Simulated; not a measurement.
## Electronic structure of SiS$_{2}$ in real space

```cif
data_structure
_symmetry_space_group_name_H-M 'P 1'
_symmetry_Int_Tables_number 1
_cell_length_a 3.3139
_cell_length_b 3.3139
_cell_length_c 5.8631
_cell_angle_alpha 90.000
_cell_angle_beta 90.000
_cell_angle_gamma 120.000
_cell_volume 55.76
loop_
_atom_site_label
_atom_site_type_symbol
_atom_site_fract_x
_atom_site_fract_y
_atom_site_fract_z
_atom_site_occupancy
Si1 Si 0.00000 0.00000 0.00000 1
S1 S 0.33333 0.66667 0.22276 1
S2 S 0.66667 0.33333 0.77724 1
```

Space group P-3m1; started from the 1T (CdI2) bulk prototype, which need not be the ambient phase; changed on purpose from its base cell (epitaxial xy strain +1.0%); computed pressure about −2 GPa in this cell.

These are results of an electronic-structure code, DFT, HSE06, plane waves, PAW, not measurements.

The density is the valence pseudo-density of a PAW calculation; it isn't the true density close to the nuclei.

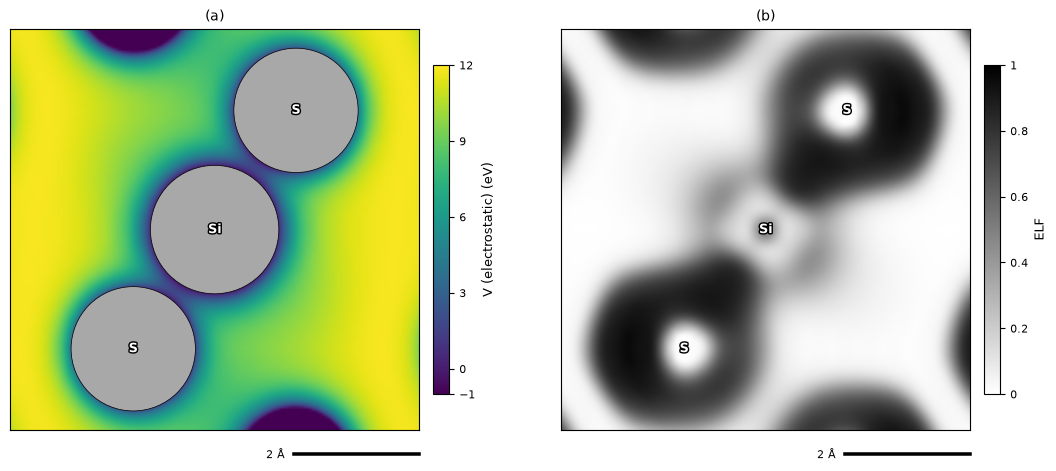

Figure 1. (a) electrostatic potential energy of an electron; (b) ELF on the (110) plane of the conventional cell. Grey discs cover the atomic cores in the potential map.

### Describe what can be read from this map.

- The section cuts through Si and S sites.
- Si–S (2.32 Å): the ELF peaks at about 0.90 between the atoms.
- The ELF also peaks beside S, away from the bonds: lone-pair regions.
- Outside the cores the potential energy rises away from the atoms and is highest about 2.4 Å from the nearest atoms; its zero is arbitrary.

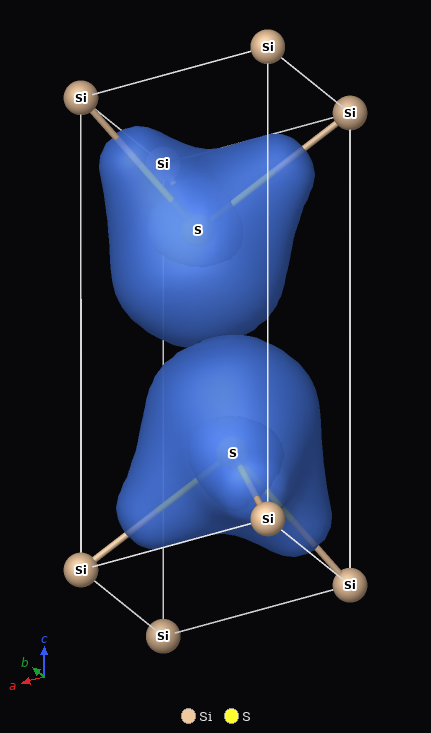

Figure 2. Isosurface of the ELF at 0.7 (blue), seen at an oblique angle. Only the valence region is drawn (cores and ρ < 0.01 e/Å³ removed). Sticks mark near contacts.

### What do the ELF domains correspond to?

The ELF exceeds this value in two regions on S in which the atom's valence shell and bonds are merged, counted in one cell of 3 atoms. Regions shared between cells count once.

### Does the calculation make it a metal, or give it a gap?

It is gapped, with a Kohn–Sham gap of 2.3 eV at the computed k-points (the band edges may lie off the mesh, which would make the gap smaller).

The HSE06 single point behind this (3 atoms in its input) needed 23 s on 4 threads of Arm Neoverse V2, with a peak memory of 1.1 GiB. Command: `dft run input.yaml --threads 4 --pin off --max-ram 4608MiB --backend cpu --events-out ev --progress --plain --runs-dir out`. The host was shared, so the time is rough. The program was a development build.
